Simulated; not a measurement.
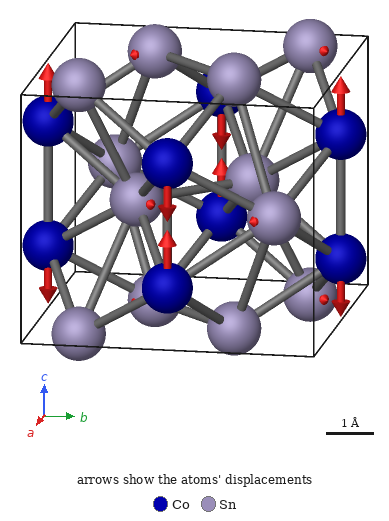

Lattice vibrations of solid CoSn$_{2}$ (a generated structure), space group I4/mcm (No. 140), at the zone centre. The optical levels lie at 96, 101, 111 (×2), 112, 116 (×2), 129, 142, 151 (×2), 163, 178 (×2), 207 cm⁻¹. One mode is drawn. The red arrows are the displacements of the atoms (eigenvector over the root of the mass), of arbitrary overall length and sign. A ball-and-stick model of the conventional cell (2 times the calculation's cell), seen slightly off an axis. Lengths and directions refer to the drawn axes.

The calculation used DFT PBE, scalar-relativistic, plane waves, PAW. Set-up: plane-wave cutoff 420 eV; k-point mesh 10 × 10 × 10; occupations fermi dirac; smearing width 0.15 eV; no spin polarisation.

The frequencies depend somewhat on the k-mesh and the smearing.

To which level does it belong?

The level at 207 cm⁻¹. This is the A₂g mode, the highest optical level, silent by symmetry (neither infrared- nor Raman-active). Atoms of one kind move against one another, with no net shift of any sublattice; the kinetic energy is shared as Co 84 %, Sn 16 %.

Limits of the set-up: an element that often carries a moment was run without spin polarisation.

A run of the PBE phonon calculation behind this took 28 min (wall time) on 4 threads of Intel Xeon Platinum 8488C (Sapphire Rapids), with a peak memory of 6.5 GiB. Launch command: `dft run input.yaml --threads 4 --pin off --max-ram 8192MiB --backend cpu --events-out ev --progress --plain --runs-dir out`. The host was shared, and the program was a development build.
